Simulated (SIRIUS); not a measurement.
# HfB2 (P1) in SIRIUS: single point with PBE

Aim: the single point of HfB2 with PBE.

Everything below comes from runs of SIRIUS 7.10.0. Logs are shortened: lines on timing, memory, paths and dates and some standing lists are left out, and cuts for length are marked. The log counts tension as positive stress, the text compression.

### 1 The cell of the first run

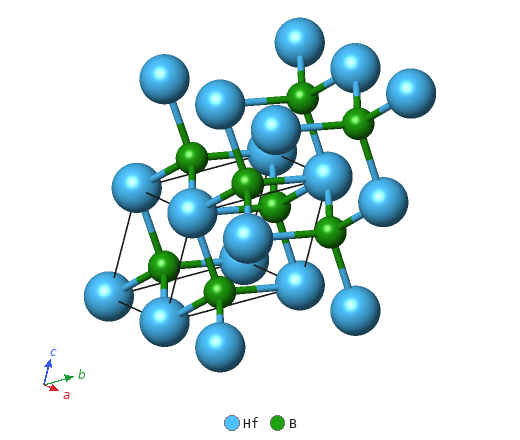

The structure, seen slightly off an axis (hafnium blue, boron green).

The cell was built by a generator and needn't be a form met in nature.

### 2 Single point, PBE (atoms moved at random, drawn with an rms of 0.05 Å)

Contents of sirius.json:

```json
{
  "control": {
    "processing_unit": "cpu",
    "verbosity": 2,
    "num_bands_to_print": 16,
    "print_forces": true,
    "print_stress": true
  },
  "parameters": {
    "electronic_structure_method": "pseudopotential",
    "xc_functionals": ["XC_GGA_X_PBE", "XC_GGA_C_PBE"],
    "gk_cutoff": 8.8,
    "pw_cutoff": 17.6,
    "ngridk": [9, 9, 9],
    "shiftk": [0, 0, 0],
    "smearing": "fermi_dirac",
    "smearing_width": 0.0018374661,
    "num_bands": 16,
    "num_mag_dims": 0,
    "num_dft_iter": 100,
    "energy_tol": 1e-08,
    "density_tol": 1e-06
  },
  "iterative_solver": {
    "type": "davidson",
    "min_tolerance": 1e-09,
    "tolerance_scale": [0.1, 0.25]
  },
  "mixer": {
    "type": "anderson",
    "beta": 0.7,
    "max_history": 8
  },
  "settings": {
    "tol_ne": 1e-10,
    "pseudo_grid_cutoff": 6.5
  },
  "unit_cell": {
    "lattice_vectors": [
      [0.0, 5.132647332574, 5.132647332574],
      [5.132647332574, 0.0, 5.132647332574],
      [5.132647332574, 5.132647332574, 0.0]
    ],
    "atom_coordinate_units": "lattice",
    "atom_types": ["Hf", "B"],
    "atom_files": {
      "B": "B.json",
      "Hf": "Hf.json"
    },
    "atoms": {
      "Hf": [
        [-0.000407, -0.003517, 0.0068]
      ],
      "B": [
        [0.247146, 0.253154, 0.251548],
        [0.751329, 0.760063, 0.750521]
      ]
    }
  }
}
```

Potentials or basis: PseudoDojo 0.4.1 PBE standard (scalar relativistic).

Command:

```bash
$ upf_to_json B.upf
$ upf_to_json Hf.upf
$ OMP_NUM_THREADS=1 sirius.scf --input=sirius.json --output=out.json --task=0
```

What it wrote:

```text
[info] SIRIUS version : 7.10.0
[info] number of MPI ranks           : 1
[info] MPI grid                      : 1 1
[info] maximum number of OMP threads : 1
[fft] FFT context for density and potential
[fft] =====================================
[fft]   comm size                             : 1
[fft]   plane wave cutoff                     : 17.6
[fft]   grid size                             : 45 45 45   total : 91125
[fft]   grid limits                           : -22 22   -22 22   -22 22
[fft]   number of G-vectors within the cutoff : 12467
[fft]   local number of G-vectors             : 12467
[fft]   number of G-shells                    : 689
[fft] FFT context for coarse grid
[fft] =====================================
[fft]   comm size                             : 1
[fft]   plane wave cutoff                     : 17.6
[fft]   grid size                             : 45 45 45   total : 91125
[fft]   grid limits                           : -22 22   -22 22   -22 22
[fft]   number of G-vectors within the cutoff : 12467
[fft]   local number of G-vectors             : 12467
[fft]   number of G-shells                    : 689
[unit cell] lattice vectors
[unit cell]   a1 :       0.0000000000      5.1326473326      5.1326473326
[unit cell]   a2 :       5.1326473326      0.0000000000      5.1326473326
[unit cell]   a3 :       5.1326473326      5.1326473326      0.0000000000
[unit cell] reciprocal lattice vectors
[unit cell]   b1 :      -0.6120803652      0.6120803652      0.6120803652
[unit cell]   b2 :       0.6120803652     -0.6120803652      0.6120803652
[unit cell]   b3 :       0.6120803652      0.6120803652     -0.6120803652
[unit cell] unit cell volume :       270.42962727 [a.u.^3]
[unit cell] 1/sqrt(omega)    :         0.06080970
[unit cell] MT volume        :         0.00000000 ( 0.00%)
[unit cell] IT volume        :       270.42962727 (100.00%)
[unit cell] number of atom types : 2
[unit cell] type id : 0 symbol : Hf mt_radius :  16.550000 num_atoms : 1
[unit cell] type id : 1 symbol :  B mt_radius :  15.330000 num_atoms : 2
[unit cell] total number of atoms : 3
[unit cell] number of symmetry classes : 3
[unit cell] number of PAW atoms : 0
[unit cell] atom id  type id  class id             position                      vector_field
[unit cell] ------------------------------------------------------------------------------------------
[unit cell]      0        0        0     -0.00041  -0.00352   0.00680      0.00000   0.00000   0.00000
[unit cell]      1        1        1      0.24715   0.25315   0.25155      0.00000   0.00000   0.00000
[unit cell]      2        1        2      0.75133   0.76006   0.75052      0.00000   0.00000   0.00000
[unit cell] atom id         position (Cartesian, a.u.)
[unit cell] ---------------------------------------------
[unit cell]      0       0.016850    0.032813   -0.020141
[unit cell]      1       2.590457    2.559620    2.567863
[unit cell]      2       7.753295    7.708466    7.757442
[unit cell] class id : 0 atom id : 0
[unit cell] class id : 1 atom id : 1
[unit cell] class id : 2 atom id : 2
[unit cell] minimum bond length:     4.392042
[unit cell] total number of pseudo wave-functions: 18
[sym] space group number   : 1
[sym] international symbol : P1
[sym] Hall symbol          : P 1
[sym] space group transformation matrix :
[sym]  -1.0000 -1.0000 -1.0000
[sym]   1.0000  0.0000  0.0000
[sym]   0.0000  0.0000  1.0000
[sym] space group origin shift :
[sym]   0.0000  0.0000  0.0000
[sym] number of space group operations  : 1
[... 276 lines left out ...]
[find] | SCF iteration  10 out of 100|
[find] +------------------------------+
[diagonalize] iterative solver tolerance (occupied, empty): 2.60125e-09 2.60125e-09
[diagonalize] average number of iterations: 4.3589
[diagonalize] Lowest band energies
[diagonalize] ik:    0   -1.852611   -0.703058   -0.702706   -0.702557    0.014568    0.270969    0.272360    0.273316    0.369665    0.483471    0.483958    0.546650    0.548733    0.550408    0.773215    0.776411
[diagonalize] ik:    1   -1.852591   -0.703432   -0.703110   -0.702743    0.022249    0.253413    0.275909    0.277322    0.394675    0.463105    0.463896    0.539665    0.571206    0.571437    0.705530    0.758364
[diagonalize] ik:    2   -1.852540   -0.705230   -0.703438   -0.703038    0.043750    0.222003    0.288070    0.288470    0.436021    0.439284    0.440171    0.513053    0.585569    0.588891    0.644209    0.747120
[diagonalize] ik:    3   -1.852482   -0.707285   -0.703777   -0.703367    0.073730    0.195544    0.299496    0.300874    0.432264    0.434444    0.461015    0.465984    0.560402    0.564475    0.651122    0.768798
[diagonalize] ik:    4   -1.852444   -0.708613   -0.703996   -0.703580    0.099828    0.178044    0.304559    0.307357    0.424294    0.444340    0.449133    0.470163    0.523766    0.526510    0.706538    0.791653
[diagonalize] ...
[diagonalize] ik:  360   -1.852382   -0.708514   -0.705557   -0.705021    0.177326    0.179206    0.206668    0.338989    0.350509    0.437279    0.446985    0.509108    0.547599    0.609556    0.739543    0.745840
[diagonalize] ik:  361   -1.852388   -0.708278   -0.705523   -0.705037    0.160979    0.179043    0.230738    0.318174    0.356484    0.433700    0.453745    0.524187    0.549959    0.596989    0.727624    0.749351
[diagonalize] ik:  362   -1.852403   -0.707888   -0.705730   -0.704552    0.139060    0.180383    0.265085    0.305098    0.351420    0.423271    0.468481    0.539082    0.559783    0.568126    0.715153    0.747837
[diagonalize] ik:  363   -1.852419   -0.708236   -0.705199   -0.703953    0.122090    0.178131    0.282962    0.318629    0.355657    0.419719    0.473985    0.520557    0.534443    0.566517    0.715459    0.754433
[diagonalize] ik:  364   -1.852431   -0.708725   -0.704486   -0.703651    0.112470    0.175019    0.297189    0.313422    0.383776    0.433002    0.466744    0.490983    0.526219    0.539386    0.727609    0.761169
[find] Charges and magnetic moments
[find] --------------------------------------------------------------------------------
[find] total charge          : 18.000000
[find] Energy
[find] --------------------------------------------------------------------------------
[find] valence_eval_sum               :      -5.44036380
[find] <rho|V^{XC}>                   :     -11.87440616
[find] <rho|E^{XC}>                   :     -16.59208358
[find] <mag|B^{XC}>                   :       0.00000000
[find] <rho|V^{H}>                    :      18.59736147
[find] one-electron contribution      :     -12.16331911 (Ha),     -24.32663822 (Ry)
[find] hartree contribution           :       9.29868074
[find] xc contribution                :     -16.59208358
[find] ewald contribution             :     -42.75464856
[find] PAW contribution               :       0.00000000
[find] smearing (-TS)                 :      -0.00047014
[find] SCF correction                 :       0.00000526
[find] Total energy                   :     -62.21136526 (Ha),    -124.42273051 (Ry)
[find] Free energy (E-TS)             :     -62.21183540 (Ha),    -124.42367080 (Ry)
[find] band gap (eV)                  :       0.00000000
[find] Efermi                         :       0.40036462
[find] iteration : 10, RMS : 5.528151436198e-08, energy difference : -5.136115532878e-09
[find] Hartree energy of density residual : 1.120299109110e-13
[find] bands are converged : false
[find] iterative solver converged : true
[find] converged after 11 SCF iterations!
[find] Charges and magnetic moments
[find] --------------------------------------------------------------------------------
[find] total charge          : 18.000000
[find] Energy
[find] --------------------------------------------------------------------------------
[find] valence_eval_sum               :      -5.44036380
[find] <rho|V^{XC}>                   :     -11.87440616
[find] <rho|E^{XC}>                   :     -16.59208358
[find] <mag|B^{XC}>                   :       0.00000000
[find] <rho|V^{H}>                    :      18.59736147
[find] one-electron contribution      :     -12.16331911 (Ha),     -24.32663822 (Ry)
[find] hartree contribution           :       9.29868074
[find] xc contribution                :     -16.59208358
[find] ewald contribution             :     -42.75464856
[find] PAW contribution               :       0.00000000
[find] smearing (-TS)                 :      -0.00047014
[find] SCF correction                 :       0.00000526
[find] Total energy                   :     -62.21136526 (Ha),    -124.42273051 (Ry)
[find] Free energy (E-TS)             :     -62.21183540 (Ha),    -124.42367080 (Ry)
[find] band gap (eV)                  :       0.00000000
[find] Efermi                         :       0.40036462
[ground_state] === stress tensor components [kbar] ===
[ground_state] === stress_kin ===
[ground_state] -13135.453889   -5.560166   -1.976512
[ground_state]    -5.560166-13135.147548   -2.845787
[ground_state]    -1.976512   -2.845787-13135.378542
[ground_state] === stress_har ===
[ground_state] -3373.273631  -77.588098  -22.467472
[ground_state]   -77.588098-3372.716378  -40.609606
[ground_state]   -22.467472  -40.609606-3370.379241
[ground_state] === stress_ewald ===
[ground_state] 15501.399969 -211.511366  -62.476460
[ground_state]  -211.51136615502.952134 -110.066926
[ground_state]   -62.476460 -110.06692615509.967968
[ground_state] === stress_vloc ===
[ground_state]  2525.504009  281.042730   82.211436
[ground_state]   281.042730 2523.157757  146.474906
[ground_state]    82.211436  146.474906 2514.533460
[ground_state] === stress_xc ===
[ground_state] -4966.969107   -0.696270   -0.211503
[ground_state]    -0.696270-4966.959782   -0.355973
[ground_state]    -0.211503   -0.355973-4966.934995
[ground_state] === stress_core ===
[ground_state]  9032.179051    0.270258    0.078678
[ground_state]     0.270258 9032.169109    0.135681
[ground_state]     0.078678    0.135681 9032.174400
[ground_state] === stress_nonloc ===
[ground_state] -5591.510803   -0.548469   -0.190280
[ground_state]    -0.548469-5591.537677   -0.259318
[ground_state]    -0.190280   -0.259318-5591.499349
[ground_state] === stress_us_nl ===
[ground_state] -5591.510803   -0.548469   -0.190280
[ground_state]    -0.548469-5591.537677   -0.259318
[ground_state]    -0.190280   -0.259318-5591.499349
[ground_state] === stress_total ===
[ground_state]    -8.124402  -14.591381   -5.032112
[ground_state]   -14.591381   -8.082385   -7.527023
[ground_state]    -5.032112   -7.527023   -7.516298
[ground_state] ==== total Forces in Ha/bohr =====
[ground_state] atom:    0, force:       0.0034363     -0.0046129      0.0078991
[ground_state] atom:    1, force:      -0.0017455      0.0025955     -0.0037076
[ground_state] atom:    2, force:      -0.0016910      0.0020164     -0.0041921
[ground_state] ==== ultrasoft contribution from Qij =====
[ground_state] atom:    0, force:       0.0000000      0.0000000      0.0000000
[ground_state] atom:    1, force:       0.0000000      0.0000000      0.0000000
[ground_state] atom:    2, force:       0.0000000      0.0000000      0.0000000
[ground_state] ==== non-local contribution from Beta-projector =====
[ground_state] atom:    0, force:       0.0014509     -0.0019717      0.0033221
[ground_state] atom:    1, force:      -0.0061029      0.0054602     -0.0126677
[ground_state] atom:    2, force:      -0.0025160      0.0064465     -0.0068470
[ground_state] ==== contribution from local potential =====
[ground_state] atom:    0, force:      -0.0223896      0.0301268     -0.0515240
[ground_state] atom:    1, force:       0.0048618     -0.0270657      0.0129608
[ground_state] atom:    2, force:       0.0239995     -0.0120364      0.0531755
[ground_state] ==== contribution from core density =====
[ground_state] atom:    0, force:       0.0003468     -0.0004800      0.0007868
[ground_state] atom:    1, force:       0.0002087     -0.0002424      0.0004413
[ground_state] atom:    2, force:       0.0001406     -0.0002385      0.0003514
[ground_state] ==== Ewald forces from ions =====
[ground_state] atom:    0, force:       0.0240282     -0.0322881      0.0553140
[ground_state] atom:    1, force:      -0.0007132      0.0244433     -0.0044420
[ground_state] atom:    2, force:      -0.0233151      0.0078448     -0.0508720
[~DFT_ground_state] local op. applied: 158897
[~DFT_ground_state] evp. work count: 40845.8
[~DFT_ground_state] number of iterative solver steps: 15938
```

It took 8.1 min on 1 thread of Arm Neoverse V1, shared host; peak memory 2.4 GiB.

Results:

* Free energy: -1692.8703 eV
* Pressure: 0.8 GPa
* Largest force: 0.502 eV/Å
* Band gap on the k mesh: none (metal or under the smearing width)

Forces on the atoms (eV/Å):
```
Hf   0.177 -0.237  0.406
B   -0.090  0.133 -0.191
B   -0.087  0.104 -0.216
```

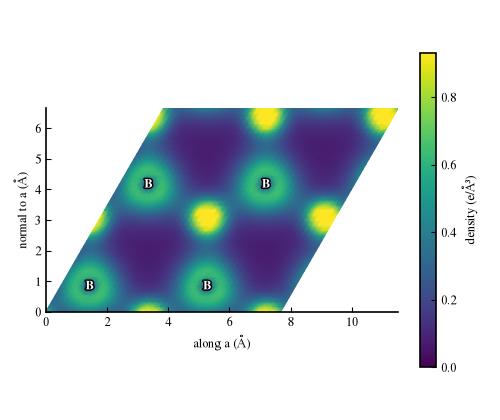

Electron density as the program wrote it (valence pseudo-density with augmentation) in the ac plane at y = 0.253 (fractional), which holds B.

Spin-orbit coupling is left out, which matters for the levels of Hf.
